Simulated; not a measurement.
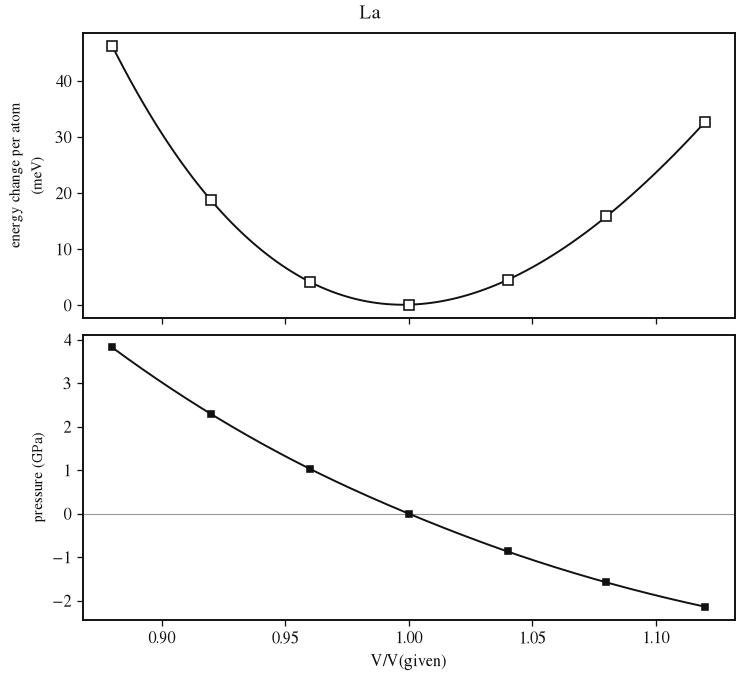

The plot gives the computed energy change per atom and pressure against V/V(given) for La, space group Pm-3m (No. 221).

Cell as given: a = 3.322 Å, b = 3.322 Å, c = 3.322 Å, α = 90.00°, β = 90.00°, γ = 90.00°; 1 atom.

How it was computed, with an electronic-structure code: plane-wave DFT, scalar-relativistic PAW made under PBE with cores redone for the functional, no dispersion; the given relaxed cell is scaled uniformly, energy at zero smearing counts from the unscaled cell, pressure at the given Fermi-Dirac smearing is positive in compression. Level: PBE, spin-polarised.

- wave cutoff: 420 eV
- smearing width: 0.05 eV
- k mesh: 16×16×16

V(given) is 36.65 Å³/atom.

Question: What equilibrium volume and bulk modulus follow from the curve?

Answer: A third-order Birch–Murnaghan fit gives V0 = 36.57 Å³/atom, B0 = 23.3 GPa and B′ = 4.2.

Question: How does the pressure vary with V/V(given)?

Answer: It falls from 3.82 GPa at V/V(given) 0.88 to −2.14 GPa at 1.12, and changes sign near 1.00.

Time and hardware: 7 timed runs behind this (PBE equation of state) took 2.9 to 4.5 s of wall time each (median 3 s), on 2 threads of Arm Neoverse V1. The hosts were shared with other jobs. The program was a development build.
